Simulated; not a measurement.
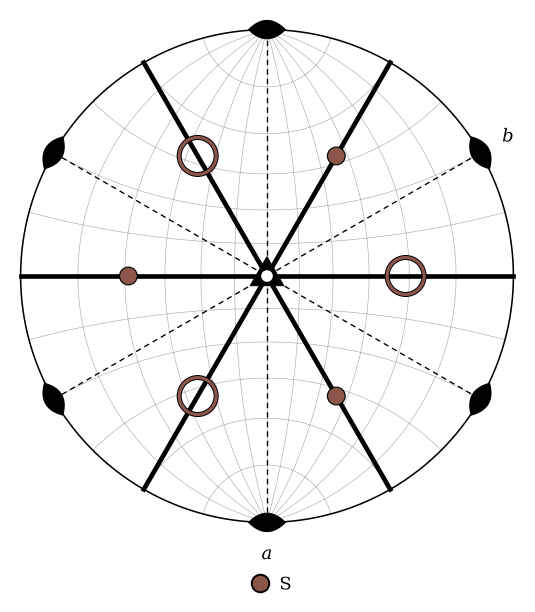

Crystal: RbNdS₂, the input geometry of an electronic-structure calculation (not necessarily at equilibrium). Directions from one neodymium atom at (0, 0, 0) to its bonded neighbours, in stereographic projection down c (filled: above the plane of the page or in it, open: below). The drawing is computed from the coordinates (standard cell, symmetry found to 0.002 Å).

Neighbours are counted up to 3.66 Å for S; other elements are left out. The symmetry elements of the site are drawn in: heavy lines are mirror planes (a heavy rim: a mirror in the plane of the page); lens, triangle, square and hexagon are 2-, 3-, 4- and 6-fold axes, a lens in an open square is −4, a triangle in an open hexagon −6; thin dashed diameters join the ends of axes that lie in the page; a small open circle marks inversion.

```
CELL_PARAMETERS angstrom
4.23016 0.00000 0.00000
-2.11508 3.66343 0.00000
0.00000 0.00000 22.97126
ATOMIC_POSITIONS crystal
Rb 0.66667 0.33333 0.83333
Nd 0.00000 0.00000 0.00000
S 0.33333 0.66667 0.93541
S 0.00000 0.00000 0.73125
Rb 0.33333 0.66667 0.16667
Nd 0.66667 0.33333 0.33333
S 0.00000 0.00000 0.26875
S 0.66667 0.33333 0.06459
Rb 0.00000 0.00000 0.50000
Nd 0.33333 0.66667 0.66667
S 0.66667 0.33333 0.60208
S 0.33333 0.66667 0.39792
```

### How many neighbours are there, and at what angles?

6: 6 S at 2.86 Å. Angles between bonds: 85° (6×), 95° (6×), 180° (3×).

### What is the site's symmetry in the crystal?

Point group -3m (D3d), order 12: one threefold axis, three twofold axes, three mirror planes, an inversion centre. In No. 166, R-3m, hexagonal axes this is Wyckoff position 3a.

The calculation behind this (4 atoms in its input, 2 SCF iterations) needed 3.4 min on 2 threads (processor not recorded). Command: `dft run input.yaml --threads 2 --pin off --max-ram 2662MiB --backend cpu --events-out ev --progress --plain --runs-dir out`. The program was a development build.
